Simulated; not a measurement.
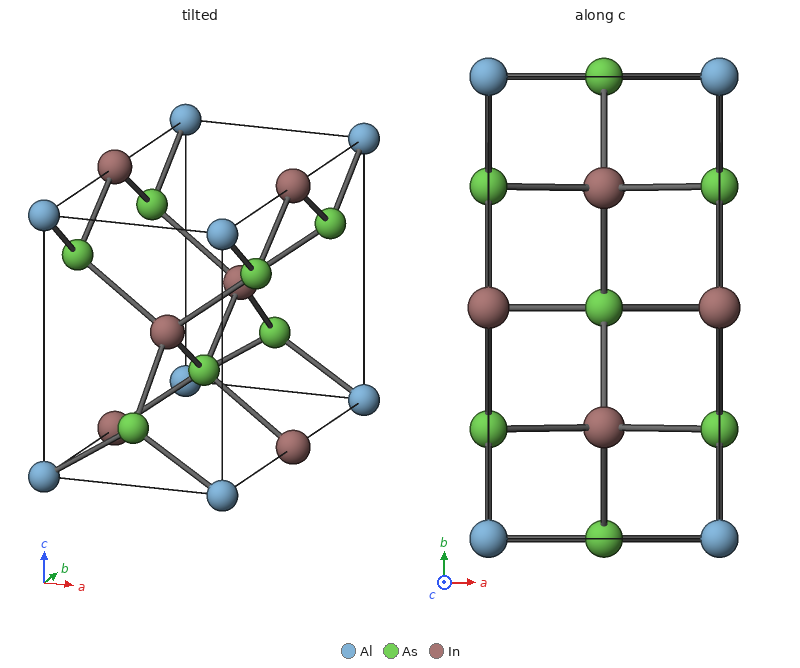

Shown here is a ball-and-stick view of the crystal, taken slightly off an axis and along the c axis. Thin lines show the conventional unit cell, with boundary atoms drawn in all their periodic places.

AlIn₃As₄, space group Pmm2 (No. 25), a = 4.239 Å, b = 8.482 Å, c = 5.993 Å, α = 90.00°, β = 90.00°, γ = 90.00°. The initial geometry was a structure type filled with these elements by a generator (whether the compound takes this form wasn't checked). Earlier steps of the study may have refined or changed the cell and positions. A calculation with the program used it as input.

This one geometry was computed with an electronic-structure code (DFT, plane waves, PAW) at three levels of theory: PBE, r2SCAN and HSE06. It was relaxed beforehand with r2SCAN.

Question: Which level gives the highest pressure at this volume, and what does that say about its equilibrium volume?

Answer: Highest: PBE (2.0 GPa), which points to the largest equilibrium volume. Lowest, with the smallest volume: r2SCAN (0.0 GPa) and HSE06 (0.1 GPa). Levels within 0.5 GPa of each other can't be told apart.

Question: How does the band gap change with the level of theory?

Answer: PBE: a gap of 0.13 eV, direct; r2SCAN: a gap of 0.60 eV, direct; HSE06: a gap of 0.89 eV, direct.

Question: Collect the results in a table.

Answer:
| level | cutoff (eV) | k-mesh of the run's cell | gap (eV) | pressure (GPa) |
| --- | --- | --- | --- | --- |
| PBE | 420 | 6×4×4 | 0.13 | 2.0 |
| r2SCAN | 500 | 6×4×4 | 0.60 | 0.0 |
| HSE06 | 420 | 4×2×4 | 0.89 | 0.1 |

Gaps are taken on the k-mesh, the band path or extra points of each run.

Wall time of the runs with 8 atoms in the input: r2SCAN single point, 23 s; PBE band structure, 24 s; HSE06 single point, 3 min. They ran on 4 threads of Arm Neoverse V2. Launch command: `dft run input.yaml --threads 4 --pin off --max-ram 6451MiB --backend cpu --events-out ev --progress --plain --runs-dir out`. The times give a sense of scale, and aren't a controlled comparison. The hosts were shared, so the times are rough. The program was a development build.
